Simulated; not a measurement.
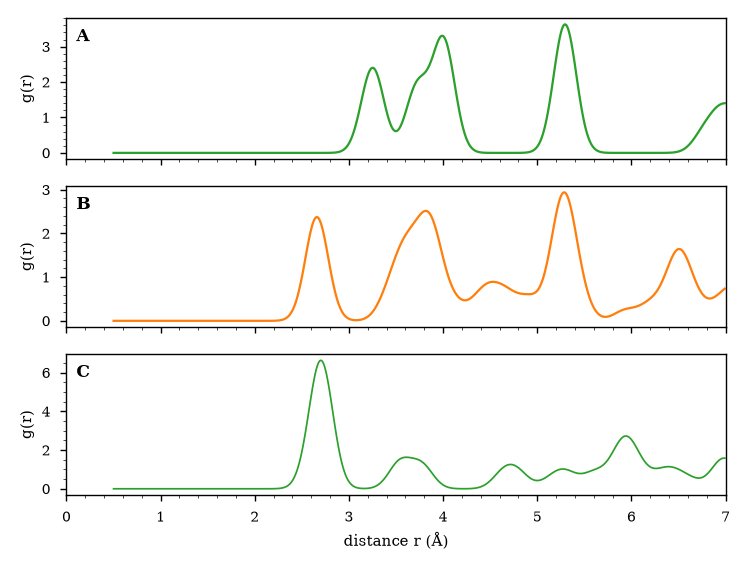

Partial pair correlation functions g(r) computed from the static structure of ZrSe3, each distance broadened by a Gaussian of σ = 0.12 Å. It is based on the geometry relaxed with the program, DFT, PBEsol, plane waves, PAW.

```yaml
crystal:
  lattice:
    - [6.96980, 0.00000, 0.00000]
    - [0.00000, 7.98948, 0.00000]
    - [-1.96445, 0.00000, 6.91575]
  atoms:
    - { symbol: Zr, position: [0.72794, 0.00000, 0.98135] }
    - { symbol: Zr, position: [0.27206, 0.00000, 0.01865] }
    - { symbol: Se, position: [0.93056, 0.00000, 0.72258] }
    - { symbol: Se, position: [0.06944, 0.00000, 0.27742] }
    - { symbol: Se, position: [0.58605, 0.83155, 0.24780] }
    - { symbol: Se, position: [0.41395, 0.83155, 0.75220] }
    - { symbol: Se, position: [0.41395, 0.16845, 0.75220] }
    - { symbol: Se, position: [0.58605, 0.16845, 0.24780] }
    - { symbol: Zr, position: [0.22794, 0.50000, 0.98135] }
    - { symbol: Zr, position: [0.77206, 0.50000, 0.01865] }
    - { symbol: Se, position: [0.43056, 0.50000, 0.72258] }
    - { symbol: Se, position: [0.56944, 0.50000, 0.27742] }
    - { symbol: Se, position: [0.08605, 0.33155, 0.24780] }
    - { symbol: Se, position: [0.91395, 0.33155, 0.75220] }
    - { symbol: Se, position: [0.91395, 0.66845, 0.75220] }
    - { symbol: Se, position: [0.08605, 0.66845, 0.24780] }
```

Question: Which pair of elements belongs to which panel?

Answer: panel A is Zr–Zr (first distance 3.26 Å); panel B is Se–Se (first distance 2.66–2.69 Å); panel C is Zr–Se (first distance 2.63 Å).

Question: Give the first two coordination shells of each pair (distances closer than 0.12 Å counted as one shell; neighbours averaged over all atoms of the first element).

Answer:
```csv
pair,first shell (Å),neighbours in it,second shell (Å),neighbours in the second
Zr–Zr,3.26,1 Zr per Zr,3.73,1
Se–Se,2.66–2.69,2 Se per Se,3.43,0.67
Zr–Se,2.63–2.74,6 Se per Zr,3.55,2
```

Timing: the PBEsol relaxation behind this (8 atoms in its input) needed 2.7 min (wall time) on 2 threads of AMD EPYC 7R13 (Zen 3), with a peak memory of 0.82 GiB. Command: `dft run input.yaml --threads 2 --pin off --max-ram 29491MiB --backend cpu --events-out ev --progress --plain --runs-dir out`. The host was shared with other jobs. The program was a development build.
